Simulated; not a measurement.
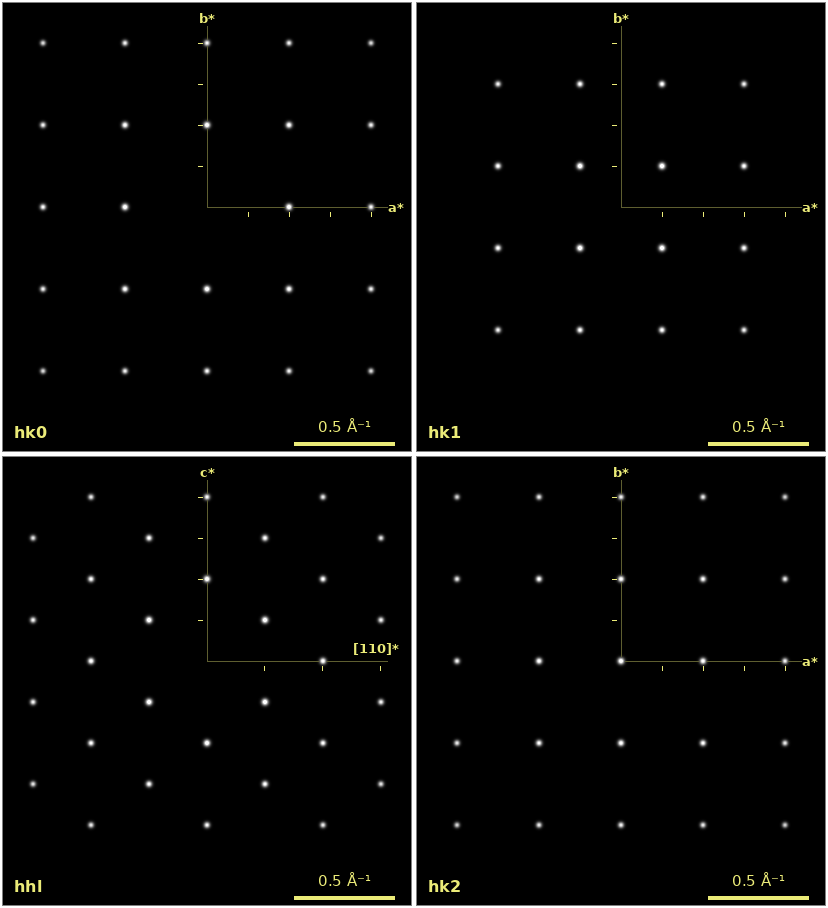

Four undistorted layers of reciprocal space, calculated for a single crystal (X-rays, kinematic |F|², B = 0.5 Å²). Tick marks count the reciprocal lattice steps of the conventional cell along each axis.

The compound is Te. Structure: the input geometry of an electronic-structure calculation (not necessarily at equilibrium); the starting structure was generated, so it need not be a known form of this composition.

**Read the reciprocal cell and give the direct cell.**

a* = 0.205, b* = 0.205, c* = 0.205 Å⁻¹; the cell is cubic with a = 4.87 Å.

**List the systematic absences.**

Reflections are present only under these conditions. hkl: h + k = 2n, h + l = 2n; hk0: h = 2n, k = 2n; hhl: h + l = 2n; h00: h = 2n. The lattice is face-centred (F).

**Which space groups fit?**

The intensities have Laue symmetry m-3m (the hk0 layer shows 4mm, hk1 shows 4mm). With these conditions the candidates are F432 (No. 209), F-43m (No. 216), Fm-3m (No. 225). Diffraction geometry alone does not choose among them; the structure has Fm-3m.

Run time: the run behind this needed 0.82 s on 2 threads of Intel Xeon 6975P-C (Granite Rapids). Command: `dft run input.yaml --threads 2 --pin off --max-ram 5120MiB --backend cpu --events-out ev --progress --plain --runs-dir out`. The host was shared with other jobs. The program was a development build.
